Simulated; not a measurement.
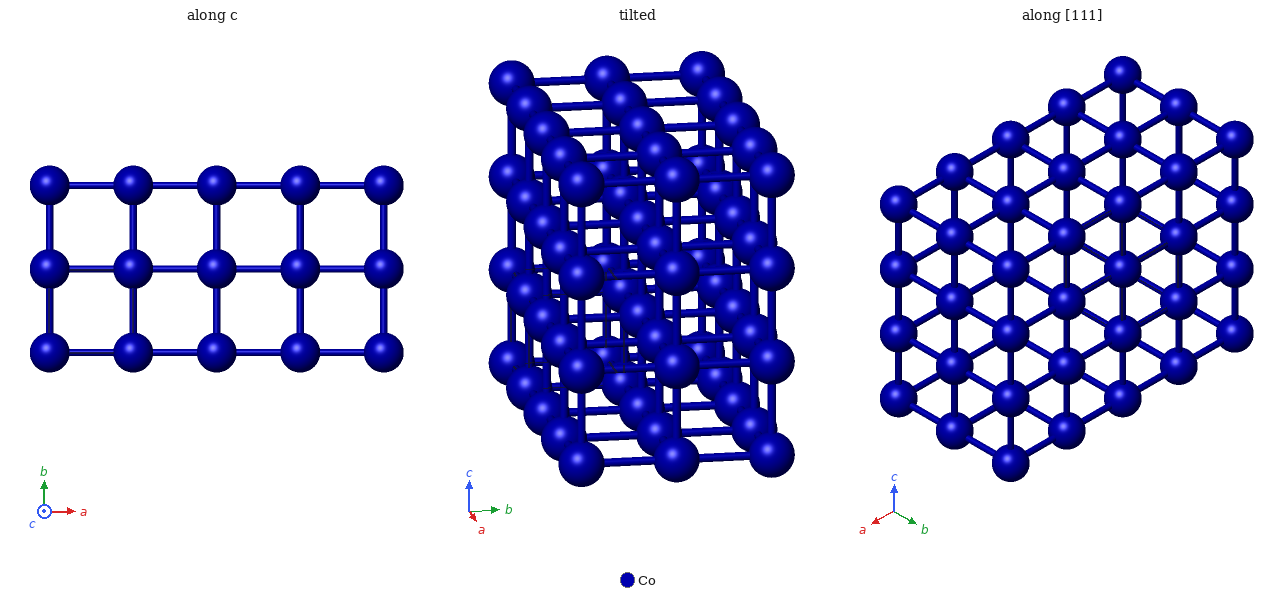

A ball-and-stick picture of a crystal structure, seen along the c axis, slightly off an axis and along [111]. The picture spans 4×2×3 cells, one conventional unit cell being drawn with solid lines.

What structure is drawn here?

The element is cobalt. It is primitive cubic, space group Pm-3m (No. 221). In terms of structure types, this is simple cubic (α-Po type). The cell holds one atom. Each Co atom is coordinated by six Co in an octahedral arrangement. The bonds build a three-dimensional framework.

The cell started as a textbook structure type filled with this element (whether it is the usual form wasn't checked). The structure drawn was relaxed with the program, DFT PBEsol, scalar-relativistic, plane waves, PAW.

The PBEsol cell relaxation behind this took 62 s of wall time on one thread (processor not recorded). The program was a development build.
